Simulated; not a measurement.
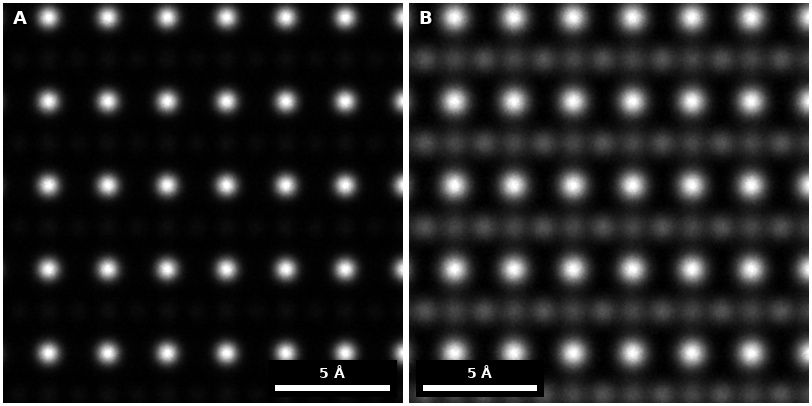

Two simulated images of the same area of SiPbO₃ (Pm-3m, No. 221) along [110], with a probe of 0.72 Å. One is incoherent Z contrast (Z^1.7 per atom), the other the projected potential of neutral atoms blurred by the probe (iDPC-like, thin sample). Brightness is counted from the darkest point of the image. Shot noise was added. Model: the geometry relaxed with DFT, r2SCAN+rVV10, plane waves, PAW; the starting structure was generated, so it need not be a known form of this composition.

### Which panel is which, and how can one tell?

A is the Z-contrast image and B the potential image. The columns of 2 O per repeat reach about 3 % of the brightest peak (1 Pb + 1 O) in A but about 31 % in B, mainly since the potential grows much more slowly with atomic number. The Si and O columns show clearly in B alone.

Timing: the r2SCAN+rVV10 relaxation behind this (5 atoms in its input) took 8.5 s on 2 threads of AMD EPYC 7R13 (Zen 3), with a peak memory of 0.73 GiB. The host was shared, and the program was a development build.
